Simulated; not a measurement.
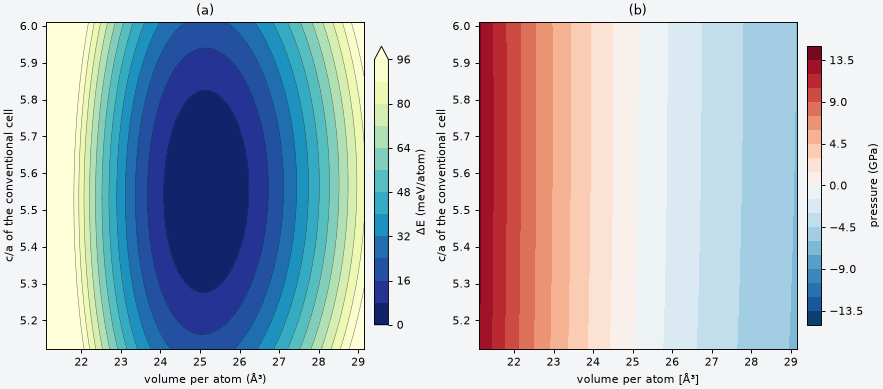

KLuS2 (R-3m, No. 166; 4 atoms in the cell). The energy is mapped over volume and the cell's shape. First axis: volume per atom. Second axis: c/a of the conventional cell. Nothing is relaxed (fractional coordinates fixed). The grid has 11 × 11 points. Points are written as (first, second). All energies are given in meV/atom relative to the lowest grid point. Level of theory: DFT PBE, scalar-relativistic, plane waves, PAW. Settings: cutoff 420 eV, k-mesh 9×9×9, gaussian smearing 0.05 eV, no spin polarisation.

Panel (a) is the energy; panel (b) is the computed pressure, in GPa.

The picture shows filled contours, one colour for all values above the top of the scale. Between grid points the surface is interpolated.

> How does the pressure vary over the map, and what is it at the lowest grid point?

It runs from −6.2 GPa at (29.15 Å³, 5.121) to 13.8 GPa at (21.11 Å³, 5.638). At the lowest grid point, (25.13 Å³, 5.549), it is 0.0 GPa. The pressure is minus the slope of the energy with volume, so it vanishes at the true minimum, which need not be a grid point.

Time and hardware: the run behind this (4 atoms in its input) needed 5.5 min on 4 threads of Intel Xeon Platinum 8488C (Sapphire Rapids). The command was `dft run input.yaml --threads 4 --pin off --max-ram 10240MiB --backend cpu --events-out ev --progress --plain --runs-dir out`. The host was shared with other jobs. The program was a development build.
